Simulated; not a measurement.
# NiAl/LiH/NiAl under bias, part 2 of 5

Wanted: I(V) for NiAl/LiH/NiAl. Both electrodes are NiAl B2(001); the barrier is LiH rock salt(001) (non-polar). In the first transport cell, after relaxation, the nearest pair of electrode and barrier is Ni–Li at 3.10 Å, along the normal, at the lower face and Ni–Li at 3.10 Å, along the normal, at the upper one. All share a net of side 2.863 Å, which strains the lower electrode by -0.9 % and the barrier by +1.0 %, against typed lattice constants near PBE's. The first steps treat the bulk electrodes alone.

PBE DFT, plane waves, PAW files (the session's first sound run).

So far: Starting point; The strained electrode.

**3. Relaxing the interfaces**

System of this step: NiAl/LiH/NiAl. The cell holds 16 atoms: 4 Al, 4 Ni, 4 H and 4 Li. Its edges and angles: a = 2.863 Å, b = 2.863 Å, c = 35.841 Å, α = 90.0°, β = 90.0°, γ = 90.0°. Vacuum lies along c.

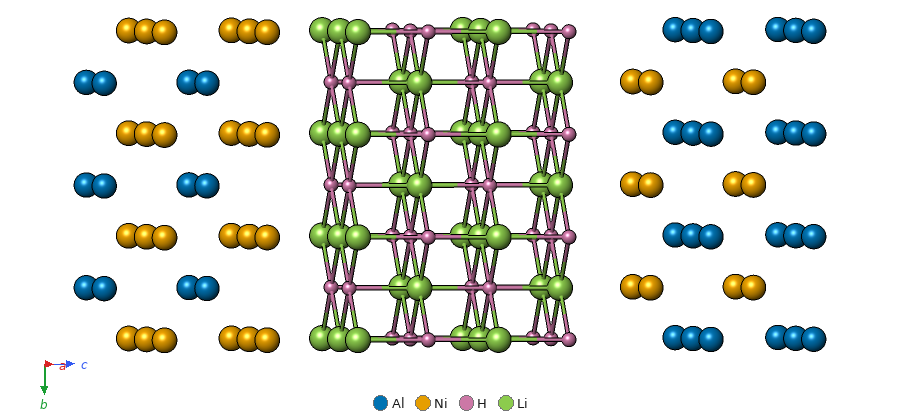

The cell of this step (aluminium blue, nickel orange, hydrogen pink, lithium green). 2×3×1 cells are drawn. Some periodic images of atoms are drawn too.

Tunnelling depends exponentially on distance, so the interfaces are relaxed first. A short slab in vacuum serves: only the barrier and the layers next to it are taken over, and later cells can add or drop layers in the barrier's middle. The dipole correction removes the field that unlike faces would set up across the vacuum.

The input, input.yaml:

```yaml
crystal:
  lattice:
    - [2.863, 0.0, 0.0]
    - [0.0, 2.863, 0.0]
    - [0.0, 0.0, 35.8408618995]
  atoms:
    - { symbol: Al, position: [0.5, 0.5, 0.2232089179] }
    - { symbol: Ni, position: [0.0, 0.0, 0.2637896942] }
    - { symbol: Al, position: [0.5, 0.5, 0.3043704705] }
    - { symbol: Ni, position: [0.0, 0.0, 0.3449512468] }
    - { symbol: H, position: [0.5, 0.5, 0.4166571117] }
    - { symbol: Li, position: [0.0, 0.0, 0.4166571117] }
    - { symbol: H, position: [0.0, 0.0, 0.4722190372] }
    - { symbol: Li, position: [0.5, 0.5, 0.4722190372] }
    - { symbol: H, position: [0.5, 0.5, 0.5277809628] }
    - { symbol: Li, position: [0.0, 0.0, 0.5277809628] }
    - { symbol: H, position: [0.0, 0.0, 0.5833428883] }
    - { symbol: Li, position: [0.5, 0.5, 0.5833428883] }
    - { symbol: Ni, position: [0.5, 0.5, 0.6550487532] }
    - { symbol: Al, position: [0.0, 0.0, 0.6956295295] }
    - { symbol: Ni, position: [0.5, 0.5, 0.7362103058] }
    - { symbol: Al, position: [0.0, 0.0, 0.7767910821] }
kpoints:
  mp_grid: { grid: [8, 8, 1] }
scf:
  occupations: { method: fermi_dirac, width: 0.1 }
  max_iter: 150
hamiltonian:
  xc: pbe
efield:
  axis: 3
  dipole_correction: true
relax:
  f_tol: 0.04
  max_steps: 60
output:
  forces: true
```

Run with:

```
$ dft run input.yaml --threads 4 --pin off --max-ram 16384MiB --backend cpu --events-out ev --progress --plain --runs-dir out
```

Numbers of over 12 decimals in the logs are rounded to 6 here.

The log of the run:

```text
[...]
Crystal: 16 atoms, lattice volume = 293.779 Å³
Basis set: ecut = 420 eV, 5739 PW (Γ), exchange–correlation on 40×40×480 points (8 copies of the dense FFT grid, shifted against one another)
Bands: 66, of which v1, the nominal top of the filled ones, is band 50 counted from 1 (49 counted from 0)
Symmetry: 8 space group operations
k-points: 15 of 64
[...]
SCF iter   1: F=—  HF=-26394.609231 eV  |F-HF|=—  |Δ(HF+E_count)|=         —  Δρ=9.72e-3  dr2=2.52e0  ethr=1.77e-3  p=0.000 e·Å  D=1.16e-13 V/Å  ΔV_dip=-0.00 eV  dr2_dipole=4.77e-7  V_vac-E_F(+/−)=4.23/4.23 eV  ⟨swp⟩=9.3  Hψ=4871  notcnv=0  defer=26
efield: sawtooth ramp at fractional position 0.9500 (placed from the atoms, in the widest stretch of the axis that holds none; the zero of the levels goes with the place), width 0.1000; the density the first Hamiltonian is built on has a dipole p = 0.000 e·Å; the dipole correction subtracts the counter field D = 1.16e-13 V/Å, which shifts the + side's vacuum level by -0.00 eV against the − side's; the planar-averaged density in the ramp window peaks in size at 2.8e-5 e/Å³
[...]
SCF iter   2: F=—  HF=-26394.540756 eV  |F-HF|=—  |Δ(HF+E_count)|=   6.85e-2  Δρ=4.23e-3  dr2=3.65e-1  ethr=1.77e-3  p=0.000 e·Å  D=2.22e-6 V/Å  ΔV_dip=-0.00 eV  dr2_dipole=7.61e-8  V_vac-E_F(+/−)=4.11/4.11 eV  ⟨swp⟩=2.5  Hψ=1267  notcnv=0  defer=68
[...]
SCF iter   6: F=-26394.536835 eV  HF=-26394.536835 eV  |F-HF|=4.38e-7  |Δ(HF+E_count)|=   8.93e-5  Δρ=8.10e-5  dr2=3.21e-5  ethr=4.00e-8  p=0.000 e·Å  D=8.12e-8 V/Å  ΔV_dip=-0.00 eV  dr2_dipole=3.57e-8  V_vac-E_F(+/−)=4.13/4.13 eV  ⟨swp⟩=3.9  Hψ=3954  notcnv=0
SCF 1 converged in 6 iterations: F = -26394.536835 eV  dr2 = 3.21e-5
[...]
relax step   1: F+E_penalty+E_count = -26394.53683454 eV  Δ(F+E_penalty+E_count) = +0.000e0 eV  max|allowed force component| = 9.266e-1 eV/Å  Δτ_max = 0.0000 Å  (6 SCF iters, dr2 threshold 4.00e-5 eV, accepted)
[...]
SCF iter   1: F=—  HF=-26394.886275 eV  |F-HF|=—  |Δ(HF+E_count)|=         —  Δρ=1.68e-2  dr2=4.39e0  ethr=3.10e-3  p=0.000 e·Å  D=8.12e-8 V/Å  ΔV_dip=-0.00 eV  dr2_dipole=2.98e-9  V_vac-E_F(+/−)=4.11/4.11 eV  ⟨swp⟩=5.6  Hψ=2869  notcnv=0  defer=59
efield: sawtooth ramp at fractional position 0.9500 (handed on by an earlier solve), width 0.1000; the density the first Hamiltonian is built on has a dipole p = 0.000 e·Å; the dipole correction subtracts the counter field D = 8.12e-8 V/Å, which shifts the + side's vacuum level by -0.00 eV against the − side's; the planar-averaged density in the ramp window peaks in size at 1.0e-5 e/Å³
[...]
SCF iter   2: F=—  HF=-26394.798640 eV  |F-HF|=—  |Δ(HF+E_count)|=   8.76e-2  Δρ=7.73e-3  dr2=8.78e-1  ethr=3.10e-3  p=0.000 e·Å  D=1.83e-7 V/Å  ΔV_dip=-0.00 eV  dr2_dipole=3.41e-8  V_vac-E_F(+/−)=4.17/4.17 eV  ⟨swp⟩=2.3  Hψ=1498  notcnv=0  defer=72
[...]
SCF iter   8: F=-26394.700700 eV  HF=-26394.700693 eV  |F-HF|=6.51e-6  |Δ(HF+E_count)|=   4.29e-6  Δρ=2.48e-5  dr2=2.67e-6  ethr=4.53e-8  p=0.000 e·Å  D=4.86e-8 V/Å  ΔV_dip=-0.00 eV  dr2_dipole=8.05e-15  V_vac-E_F(+/−)=4.10/4.10 eV  ⟨swp⟩=4.0  Hψ=2867  notcnv=0
SCF 2 converged in 8 iterations: F = -26394.700700 eV  dr2 = 2.67e-6
[...]
relax step   2: F+E_penalty+E_count = -26394.70069995 eV  Δ(F+E_penalty+E_count) = -1.639e-1 eV  max|allowed force component| = 5.970e-1 eV/Å  Δτ_max = 0.1465 Å  (8 SCF iters, dr2 threshold 5.37e-5 eV, accepted)
SCF iter   1: F=—  HF=-26395.082541 eV  |F-HF|=—  |Δ(HF+E_count)|=         —  Δρ=1.90e-2  dr2=6.26e0  ethr=3.10e-3  p=0.000 e·Å  D=4.88e-8 V/Å  ΔV_dip=-0.00 eV  dr2_dipole=8.54e-9  V_vac-E_F(+/−)=4.08/4.08 eV  ⟨swp⟩=5.9  Hψ=2992  notcnv=0  defer=53
[...]
SCF iter   8: F=-26394.788228 eV  HF=-26394.788232 eV  |F-HF|=3.90e-6  |Δ(HF+E_count)|=   2.98e-6  Δρ=6.70e-5  dr2=1.15e-5  ethr=2.23e-8  p=0.000 e·Å  D=2.15e-7 V/Å  ΔV_dip=-0.00 eV  dr2_dipole=1.41e-10  V_vac-E_F(+/−)=3.96/3.96 eV  ⟨swp⟩=3.2  Hψ=3819  notcnv=0
WARN: efield: at this solve's end the planar-averaged density reaches 1.80e-5 e/Å³ inside the ramp window [0.9221, 0.0779] (bound 1e-5 e/Å³); by the running means of the window's planes the mean density over a ramp is at most 1.19e-5 e/Å³, which is held to the bound (the quickstart, § The vacuum guard, A window that rings); the window's nearer edge stands 4.97 Å from this solve's nearest atom along the axis. Its work [...]
SCF 3 converged in 8 iterations: F = -26394.788228 eV  dr2 = 1.15e-5
relax step   3: F+E_penalty+E_count = -26394.78822844 eV  Δ(F+E_penalty+E_count) = -8.753e-2 eV  max|allowed force component| = 1.506e-1 eV/Å  Δτ_max = 0.1945 Å  (8 SCF iters, dr2 threshold 2.23e-5 eV, accepted)
[...]
relax step   4: F+E_penalty+E_count = -26394.80521641 eV  Δ(F+E_penalty+E_count) = -1.699e-2 eV  max|allowed force component| = 1.279e-1 eV/Å  Δτ_max = 0.1337 Å  (10 SCF iters, accepted)
[...]
relax step   5: F+E_penalty+E_count = -26394.81525563 eV  Δ(F+E_penalty+E_count) = -1.004e-2 eV  max|allowed force component| = 6.008e-2 eV/Å  Δτ_max = 0.0466 Å  (9 SCF iters, accepted)
SCF iter   1: F=—  HF=-26394.817966 eV  |F-HF|=—  |Δ(HF+E_count)|=         —  Δρ=1.62e-3  dr2=3.65e-2  ethr=4.10e-4  p=0.000 e·Å  D=1.19e-7 V/Å  ΔV_dip=-0.00 eV  dr2_dipole=1.38e-10  V_vac-E_F(+/−)=3.91/3.91 eV  ⟨swp⟩=3.5  Hψ=1948  notcnv=0  defer=80
[...]
SCF iter   9: F=-26394.816079 eV  HF=-26394.816079 eV  |F-HF|=4.31e-9  |Δ(HF+E_count)|=   4.26e-8  Δρ=3.19e-6  dr2=2.57e-8  ethr=1.00e-10  p=-0.000 e·Å  D=-5.52e-8 V/Å  ΔV_dip=0.00 eV  dr2_dipole=5.55e-15  V_vac-E_F(+/−)=3.90/3.90 eV  ⟨swp⟩=4.0  Hψ=2905  notcnv=0
[...]
SCF 6 converged in 9 iterations: F = -26394.816079 eV  dr2 = 2.57e-8
relax step   6: F+E_penalty+E_count = -26394.81607880 eV  Δ(F+E_penalty+E_count) = -8.232e-4 eV  max|allowed force component| = 1.400e-2 eV/Å  Δτ_max = 0.0161 Å  (9 SCF iters, accepted)
SCF converged after 9 iterations
Free energy (F): -26394.816079 eV
[...]
Internal energy: -26394.645389 eV  (E = F + TS)
E sigma→0 (E₀):  -26394.730734 eV
Entropy (-TS):   -0.170690 eV (-10.668 meV/atom)
Fermi energy:    3.097968 eV
Dipole field:    D = -0.000000 V/Å  (p = -0.000000 e·Å, saw-weighted, corrected)
Work function:   Φ+ = 3.9028 eV   Φ− = 3.9028 eV
Levels:          The Fermi level and band energies are counted from a zero that moves with the ramp; work functions are not
Vacuum region:   at the solve's end the planar-averaged density reaches 2.83e-5 e/Å³ inside the ramp window [0.9221, 0.0779] (bound 1e-5 e/Å³), and -1.59e-5 e/Å³ on another of its planes; by the running means of the window's planes the mean density over a ramp is at most 1.82e-5 e/Å³, which is held to the bound (the quickstart, § The vacuum guard, A window that rings)
[...]
--- Forces (eV/Å), atoms counted from 1 ---
  atom   1  Al    -0.00000000     0.00000000    -0.00239415
  atom   2  Ni     0.00000000     0.00000000     0.01057768
  atom   3  Al     0.00000000     0.00000000    -0.01400206
  atom   4  Ni     0.00000000     0.00000000    -0.00148445
  atom   5  H      0.00000000     0.00000000     0.00018259
  atom   6  Li     0.00000000     0.00000000     0.00156503
  atom   7  H      0.00000000     0.00000000    -0.00013322
  atom   8  Li     0.00000000     0.00000000    -0.00200015
  atom   9  H     -0.00000000     0.00000000     0.00013385
  atom  10  Li    -0.00000000     0.00000000     0.00199867
  atom  11  H     -0.00000000     0.00000000    -0.00018193
  atom  12  Li     0.00000000     0.00000000    -0.00156822
  atom  13  Ni    -0.00000000     0.00000000     0.00148099
  atom  14  Al     0.00000000     0.00000000     0.01399746
  atom  15  Ni     0.00000000     0.00000000    -0.01056696
  atom  16  Al     0.00000000     0.00000000     0.00239449
  max |Σ_I F_I| component: 3.64e-7 eV/Å
--- Relaxed structure (6 steps of the walk, 6 accepted, 0 SCFs on fresh bases) ---
  F+E_penalty+E_count = -26394.81607880 eV   max|allowed force component| = 1.400e-2 eV/Å
  atoms:
    - { symbol: Al, position: [0.500000, 0.500000, 0.212315] }
    - { symbol: Ni, position: [0, 0.0, 0.249784] }
    - { symbol: Al, position: [0.500000, 0.500000, 0.294428] }
    - { symbol: Ni, position: [0, 0.0, 0.331243] }
    - { symbol: H, position: [0.500000, 0.500000, 0.417367] }
    - { symbol: Li, position: [0, 0.0, 0.417608] }
    - { symbol: H, position: [0, 0.0, 0.472429] }
    - { symbol: Li, position: [0.500000, 0.500000, 0.472276] }
    - { symbol: H, position: [0.500000, 0.500000, 0.527571] }
    - { symbol: Li, position: [0, 0.0, 0.527725] }
    - { symbol: H, position: [0, 0.0, 0.582634] }
    - { symbol: Li, position: [0.500000, 0.500000, 0.582393] }
    - { symbol: Ni, position: [0.500000, 0.500000, 0.668757] }
    - { symbol: Al, position: [0, 0.0, 0.705572] }
    - { symbol: Ni, position: [0.500000, 0.500000, 0.750216] }
    - { symbol: Al, position: [0, 0.0, 0.787685] }
```

Wall time 38 s (4 threads of Arm Neoverse V1, shared host); peak memory 0.82 GiB.

Relaxation path:

| step | energy less that of the first step (eV) | largest force component (eV/Å) |
| --- | --- | --- |
| 1 | 0.0000 | 0.9266 |
| 2 | -0.1639 | 0.5970 |
| 3 | -0.2514 | 0.1506 |
| 4 | -0.2684 | 0.1279 |
| 5 | -0.2784 | 0.0601 |
| 6 | -0.2792 | 0.0140 |

Forces are held to the 8 operations that the run works with; a distortion that breaks them can't arise in this run.

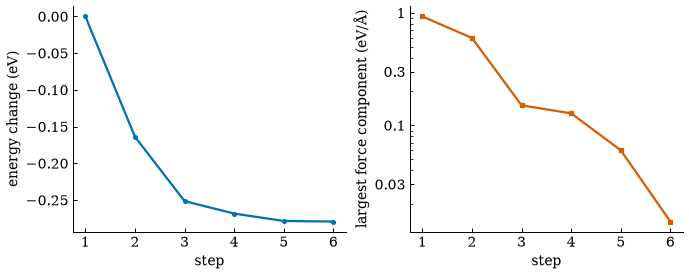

Energy and largest force along the relaxation.

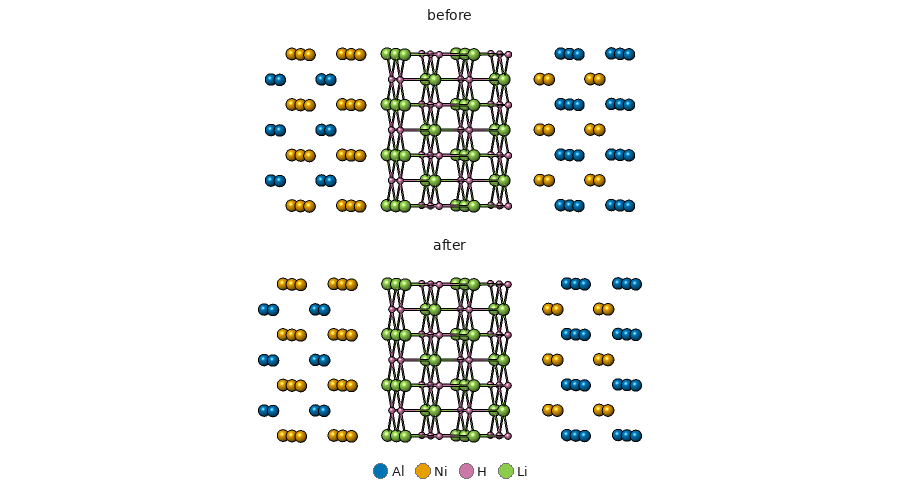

Before and after, at one scale.

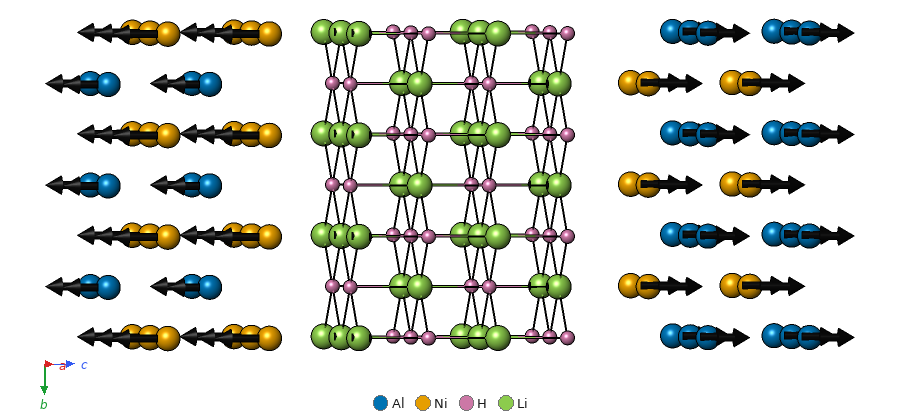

Displacements in the relaxation, exaggerated; the longest in the cell stands for 0.50 Å. 2×3×1 cells are drawn. Some periodic images of atoms are drawn too.

The atoms that moved most (Å):

| atom | dx | dy | dz | length |
| --- | --- | --- | --- | --- |
| Ni2 | 0.000 | 0.000 | -0.502 | 0.502 |
| Ni15 | 0.000 | 0.000 | 0.502 | 0.502 |
| Ni4 | 0.000 | 0.000 | -0.491 | 0.491 |
| Ni13 | 0.000 | 0.000 | 0.491 | 0.491 |
| Al1 | 0.000 | 0.000 | -0.390 | 0.390 |
| Al16 | 0.000 | 0.000 | 0.390 | 0.390 |
| Al3 | 0.000 | 0.000 | -0.356 | 0.356 |
| Al14 | 0.000 | 0.000 | 0.356 | 0.356 |

This step gave:

| Quantity | Value |
| --- | --- |
| free energy | -26394.8161 eV |
| Fermi energy | 3.098 eV |

The largest force component on a free atom ends at 0.014 eV/Å. At one or more of this run's solves the program warned of density in the dipole ramp over its bound, where dipole, forces and levels can be off.

(Part 2 of 5 ends here.)

[Logs are printed without paths, hosts, clocks, repeated set-up lines and the standing remarks that a program may print on its own settings, such as how far it seeks lower states.]

[Hosts, paths, dates, database ids (printed as entryN), source tags and the programs' standing remarks are cut or masked in the printed files.]
